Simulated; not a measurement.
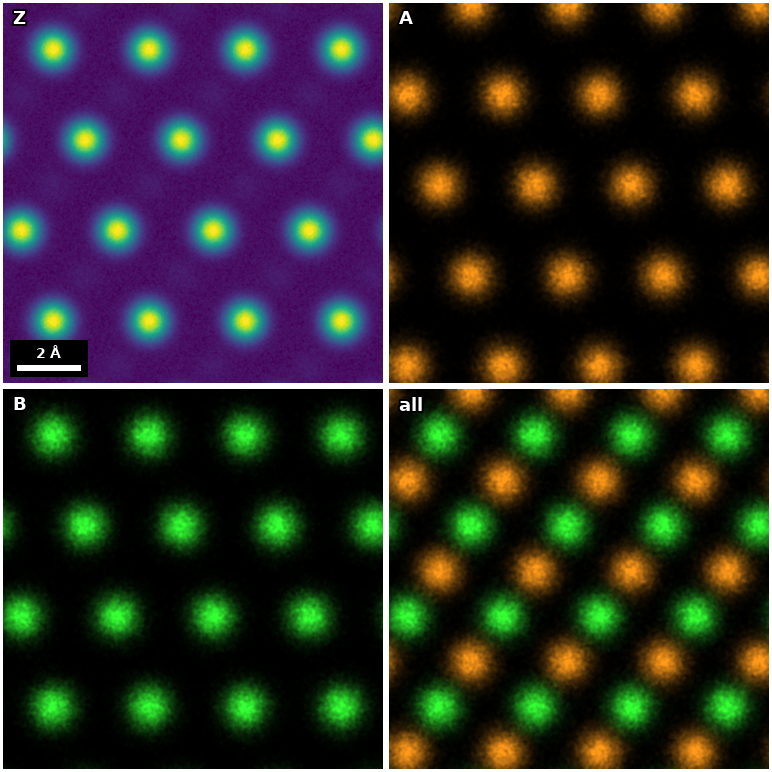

CmN (Fm-3m, No. 225) along [110]. Panel Z: Simulated incoherent Z contrast: every atom adds Z^1.7 spread by a probe of 0.79 Å full width; channelling and multiple scattering are left out. The display is stretched by a gamma of 0.65; percentages refer to the linear signal. Shot noise was added. The other panels are simulated element maps (the number of atoms of one element along the beam, blurred by 1.0 Å, with counting noise; each on its own scale, no channelling); the last overlays them. Atomic positions: the end point of a relaxation at fixed volume with DFT LDA, scalar-relativistic, plane waves, PAW; the starting structure was generated, so it need not be a known form of this composition.

```cif
data_structure
_symmetry_space_group_name_H-M 'P 1'
_symmetry_Int_Tables_number 1
_cell_length_a 4.9523
_cell_length_b 4.9523
_cell_length_c 4.9523
_cell_angle_alpha 90.000
_cell_angle_beta 90.000
_cell_angle_gamma 90.000
_cell_volume 121.46
loop_
_atom_site_label
_atom_site_type_symbol
_atom_site_fract_x
_atom_site_fract_y
_atom_site_fract_z
_atom_site_occupancy
Cm1 Cm 0.00000 0.00000 0.50000 1
N1 N 0.00000 0.00000 0.00000 1
Cm2 Cm 0.00000 0.50000 0.00000 1
N2 N 0.00000 0.50000 0.50000 1
Cm3 Cm 0.50000 0.00000 0.00000 1
N3 N 0.50000 0.00000 0.50000 1
Cm4 Cm 0.50000 0.50000 0.50000 1
N4 N 0.50000 0.50000 0.00000 1
```

### Which element does each lettered map show?

A: N, B: Cm. The projected cell (3.03 × 3.03 Å, 109°) holds 2 columns: 1 of Cm and 1 of N. No column is shared by two of the mapped elements.

Run time: the LDA fixed-volume relaxation behind this (2 atoms in its input) took 12 s on 4 threads (processor not recorded). The program was a development build.
